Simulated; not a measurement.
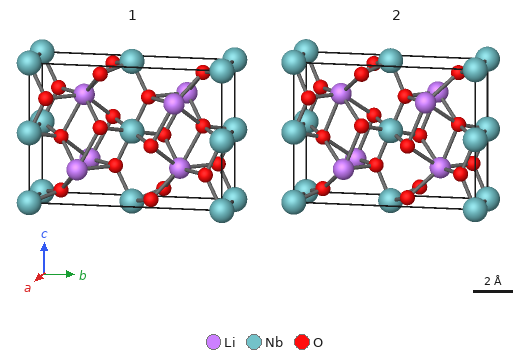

Two geometries of solid LiNbO₃ (built on the NaFeF3-63 type type), drawn at one scale. One is the start of a relaxation, the other its converged end. Style: ball-and-stick. Shown: the conventional cell (2 times the calculation's cell), slightly off an axis. Lengths and directions refer to the drawn axes.

Theory: DFT, PBEsol, plane waves, PAW. (plane-wave cutoff 420 eV; k-point mesh 8 × 8 × 4; occupations fermi dirac; smearing width 0.03 eV; no spin polarisation; cell and atoms relaxed; force threshold 0.01 eV/Å; at most 120 steps)

**Which one is relaxed?**

Structure 2 is the relaxed one. The energy falls by 160 meV per atom in 7 accepted moves (10 points after the start). The largest force component goes from 2.5 to 0.0042 eV/Å. The pressure goes from −21.10 to 0.00 GPa. The line search rejected the trial step at point 5 of the run, counted from 0. The SCF was repeated twice at an unchanged geometry on a basis and grid sized afresh for the cell, which shifted the energy by 2.5 meV per atom at most. The largest moves relative to the cell, 0.24 Å, are those of Li atoms. Largest moves by element: Li 0.24 Å, O 0.07 Å. Nb stays in place. The volume changes by −10.1 %, with a 3.126 → 2.982 Å (−4.6 %), b 10.196 → 9.600 Å (−5.8 %), c 7.354 → 7.363 Å (+0.1 %). Near-neighbour distances that change, for instance: Li–O 2.303 → 2.045 Å, Nb–Nb 3.126 → 2.982 Å, Nb–O 2.104 → 1.980 Å, Li–O 2.575 → 2.512 Å. Among the angles between lasting bonds that change: O–Li–O 85.5° → 93.6°, Li–O–Li 85.5° → 93.6°, Nb–O–Nb 129.1° → 134.5°. The space group stays Cmcm (No. 63).

Timing: the PBEsol relaxation behind this (10 atoms in its input) took 48 s of wall time on 4 threads of Arm Neoverse V1, with a peak memory of 0.62 GiB. Command: `dft run input.yaml --threads 4 --pin off --max-ram 4608MiB --backend cpu --events-out ev --progress --plain --runs-dir out`. The host was shared, and the program was a development build.
